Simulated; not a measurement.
System: Lu (space group Pm-3m).

Computed with an electronic-structure code: plane-wave DFT, scalar-relativistic PAW made under PBE with cores redone for the functional, no dispersion; the given relaxed cell is scaled uniformly, energy at zero smearing counts from the unscaled cell, pressure at the given Fermi-Dirac smearing is positive in compression. All runs: no spin polarisation.

- wave cutoff: 420 eV
- smearing width: 0.1 eV
- k mesh: 11×11×11

V(given) differs: PBEsol 30.58 Å³/atom, RPBE 34.93 Å³/atom.

Describe the result: the pressure against V/V(given), with one curve for each functional. The cases: PBEsol; RPBE.

The fitted equilibrium volumes, smallest first, are PBEsol 30.59, RPBE 34.68 Å³/atom. The fitted bulk moduli, smallest first, are RPBE 27.4, PBEsol 31.7 GPa. For PBEsol, the pressure falls from 4.88 GPa at V/V(given) 0.88 to −2.99 GPa at 1.12, and changes sign near 1.00. For RPBE, the pressure falls from 4.08 GPa at V/V(given) 0.88 to −2.65 GPa at 1.12, and changes sign near 1.00.

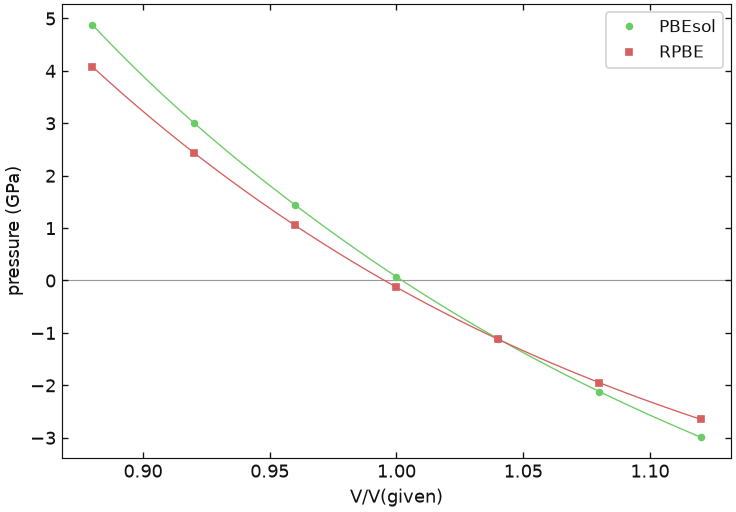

Timing: 14 timed runs behind this needed 0.74 to 1.3 s of wall time each (median 0.9 s), on 2 threads of Arm Neoverse V2 or Intel Xeon Platinum 8559C (Emerald Rapids). The hosts were shared with other jobs. The program was a development build.
